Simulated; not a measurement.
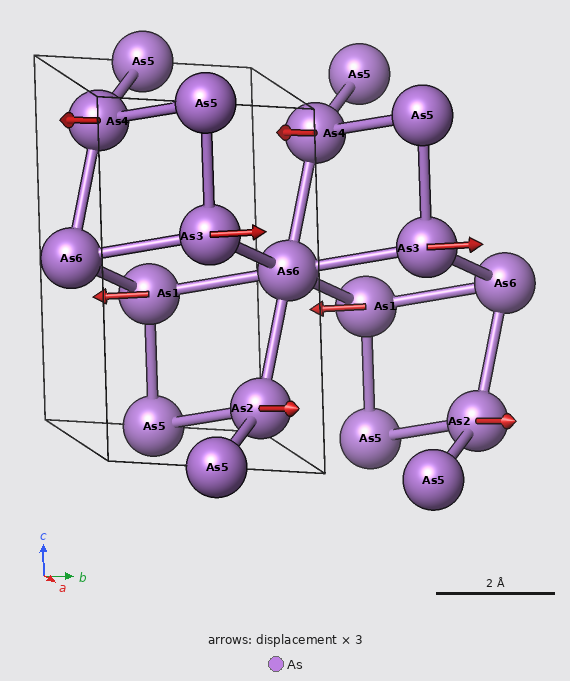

This is a relaxation of crystalline As (a generated structure, set up in C2/c) (coarse preliminary run). The starting structure is drawn; red arrows show the displacements (the part carried along by the change of the cell is left out), 3 times their true length.

A ball-and-stick model of the cell of the calculation, repeated 1 × 2 × 1 with one cell outlined, seen slightly off an axis.

Theory: DFT PBE, scalar-relativistic, plane waves, PAW.

Input file:
```yaml
crystal:
  lattice:
    - [2.71824323, -2.82254972, 0.0]
    - [2.71824323, 2.82254972, 0.0]
    - [-0.98568519, 0.0, 6.166329]
  atoms:
    - { symbol: As, position: [0.15842726, 0.45266456, 0.37805889] }
    - { symbol: As, position: [0.54733544, 0.84157274, 0.12194111] }
    - { symbol: As, position: [0.84157274, 0.54733544, 0.62194111] }
    - { symbol: As, position: [0.45266456, 0.15842726, 0.87805889] }
    - { symbol: As, position: [0.0, 0.5, 0.0] }
    - { symbol: As, position: [0.5, 0.0, 0.5] }
basis:
  ecutwfc: 420
kpoints:
  mp_grid: { grid: [4, 4, 4] }
hamiltonian:
  xc: pbe
scf:
  occupations: { method: gaussian, width: 0.1 }
  lower_state_search: "off"
output:
  forces: true
  stress: true
  eigenvalues: true
relax:
  adjacent_minimum: "off"
  f_tol: 0.04
  max_steps: 70
  cell: { stress_tol: 0.4 }
```

Launched with:
```bash
dft run input.yaml --threads 1 --pin off --max-ram 2560MiB --backend cpu --events-out ev --progress --plain --runs-dir out
```

Question: What did the optimiser do to the structure, and how much energy did it gain?

Answer: The energy falls by 1042 meV per atom in 12 accepted moves (15 points after the start). Largest force component: 2.9 eV/Å at the start, 0.0099 eV/Å at the end. Pressure: 56.09 GPa at the start and 0.04 GPa at the end. The line search rejected the trial step at point 8 of the run, counted from 0. The SCF was repeated twice at an unchanged geometry on a basis and grid sized afresh for the cell, which shifted the energy by 24.5 meV per atom at most. The largest moves relative to the cell, 0.33 Å, are those of As1, As2, As3 and As4. As4 goes roughly along [−3 −2 −1]. The volume changes by +38.0 %, with a = b 3.919 → 4.485 Å (+14.5 %), c 6.245 → 7.137 Å (+14.3 %), α 96.3° → 105.5°, β 96.3° → 105.5°, γ 92.2° → 96.8°. Near-neighbour distances that change, for instance: As1–As2 2.845 → 3.927 Å, As1–As2 (another image) 3.452 → 2.746 Å, As1–As2 (another image) 3.253 → 3.722 Å, As1–As3 2.079 → 2.524 Å. Bond angles that change, for instance: As5–As1–As6 102.1° → 80.9°, As1–As6–As4 108.8° → 90.4°, As1–As6–As2 71.2° → 89.6°. The space group stays C2/c (No. 15).

Limits of the set-up: the k-point mesh may be coarse for a cell with partly filled bands.

Timing: the PBE cell relaxation behind this (6 atoms in its input) needed 4.2 min of wall time on one thread of Arm Neoverse N1, with a peak memory of 0.43 GiB. The host was shared, and the program was a development build.
